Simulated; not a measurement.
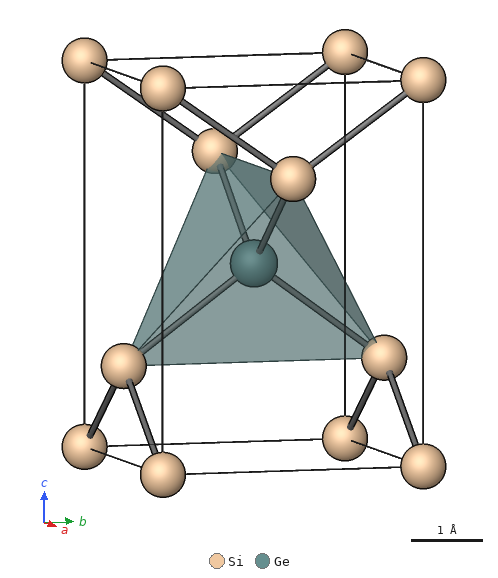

View slightly off an axis, drawn as a polyhedral model. The edges of the conventional unit cell are marked.

Si3Ge, space group P-4m2 (No. 115), a = 3.859 Å, b = 3.859 Å, c = 5.514 Å, α = 90.00°, β = 90.00°, γ = 90.00°. Provenance: a structure type filled with these elements by a generator (whether the compound takes this form wasn't checked). The cell was then strained or its atoms displaced on purpose. It was the input of a calculation with the program.

This one geometry was computed with an electronic-structure code (DFT, plane waves, PAW) at three levels of theory: r2SCAN, PBE and HSE06. It was relaxed with r2SCAN and then strained.

Question: Which level gives the highest pressure at this volume, and what does that say about its equilibrium volume?

Answer: Highest: PBE (2.7 GPa), which points to the largest equilibrium volume. Lowest, with the smallest volume: r2SCAN (0.9 GPa) and HSE06 (1.1 GPa). Levels within 0.5 GPa of each other can't be told apart.

Question: How does the band gap change with the level of theory?

Answer: PBE: a gap of 0.29 eV, indirect; r2SCAN: a gap of 0.48 eV, indirect; HSE06: a gap of 0.86 eV, indirect.

Question: Collect the results in a table.

Answer:
| level | cutoff (eV) | k-mesh of the run's cell | gap (eV) | pressure (GPa) |
| --- | --- | --- | --- | --- |
| r2SCAN | 500 | 6×6×6 | 0.48 | 0.9 |
| PBE | 420 | 6×6×6 | 0.29 | 2.7 |
| HSE06 | 420 | 4×4×4 | 0.86 | 1.1 |

Gaps are taken on the k-mesh, the band path or extra points of each run.

Wall time of the runs with 4 atoms in the input: PBE single point, 2 s; r2SCAN single point, 4.8 s; HSE06 single point, 27 s. They ran on 4 threads (processor not recorded). Launch command: `dft run input.yaml --threads 4 --pin off --max-ram 3686MiB --backend cpu --events-out ev --progress --plain --runs-dir out`. The times give a sense of scale, and aren't a controlled comparison. The program was a development build.
